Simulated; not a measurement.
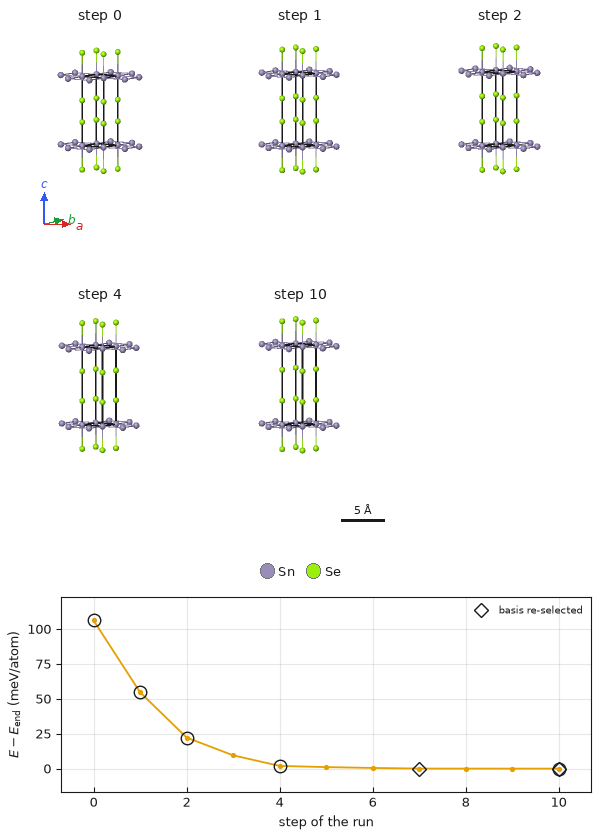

Frames of a relaxation of crystalline SnSe₂ (a generated structure, set up in P4/mmm), marked on the history of the run. A ball-and-stick model of the cell of the calculation, seen from a free direction.

Level of theory: DFT PBE, scalar-relativistic, plane waves, PAW. Settings: plane-wave cutoff 420 eV; k-point mesh 16 × 16 × 6; occupations gaussian; smearing width 0.1 eV; no spin polarisation; cell and atoms relaxed; force threshold 0.01 eV/Å; at most 80 steps.

What happens along the run?

The energy falls by 106 meV per atom in 8 accepted moves (10 points after the start). Largest force component: 0.56 eV/Å at the start, 0.0012 eV/Å at the end. The pressure goes from −0.12 to 0.00 GPa. At 2 points the geometry stayed and the basis and grid were re-selected for the new cell (energy shift of 0.4 meV per atom at most each time). The largest moves relative to the cell, 0.36 Å, are those of Se atoms. Sn stays in place. The drawn cell changes as follows: a = b 3.044 → 2.892 Å (−5.0 %), c 8.273 → 9.470 Å (+14.5 %); the volume changes by +3.3 %. Some distances before and after: Se–Se 2.592 → 3.682 Å, Sn–Sn 3.044 → 2.892 Å, Se–Sn 2.841 → 2.894 Å. The space group stays P4/mmm (No. 123). The run took 5.3 min on 1 thread of Intel(R) Xeon(R) Platinum 8488C (Sapphire Rapids), on a shared host, peak memory 0.65 GiB. Energy changes below include the shifts from bases selected anew. From step 0 to 1: Se atoms move most (0.04 Å), volume −5.9 %, energy −51.5 meV per atom. From step 1 to 2: Se atoms move most (0.11 Å), volume +5.4 %, energy −32.4 meV per atom. From step 2 to 4: Se atoms move most (0.17 Å), volume +2.0 %, energy −20.3 meV per atom. From step 4 to 10: Se atoms move most (0.03 Å), volume +2.2 %, energy −1.9 meV per atom.

| step | E − E(0), meV/atom | largest force component, eV/Å | pressure, GPa | volume, Å³/atom | note |
| --- | --- | --- | --- | --- | --- |
| 0 | 0.00 | 0.5628 | -0.12 | 25.553 |  |
| 1 | -51.49 | 0.5433 | 2.47 | 24.035 |  |
| 2 | -83.89 | 0.1767 | -0.47 | 25.328 |  |
| 3 | -96.62 | 0.1450 | 0.10 | 25.702 |  |
| 4 | -104.20 | 0.0875 | 0.64 | 25.834 |  |
| 5 | -105.05 | 0.0686 | -0.41 | 26.521 |  |
| 6 | -105.66 | 0.0004 | 0.01 | 26.295 |  |
| 7 | -106.11 | 0.0015 | 0.03 | 26.295 | same geometry, new basis |
| 8 | -106.13 | 0.0038 | 0.01 | 26.352 |  |
| 9 | -106.13 | 0.0012 | 0.00 | 26.399 |  |
| 10 | -106.14 | 0.0012 | 0.00 | 26.399 | same geometry, new basis |
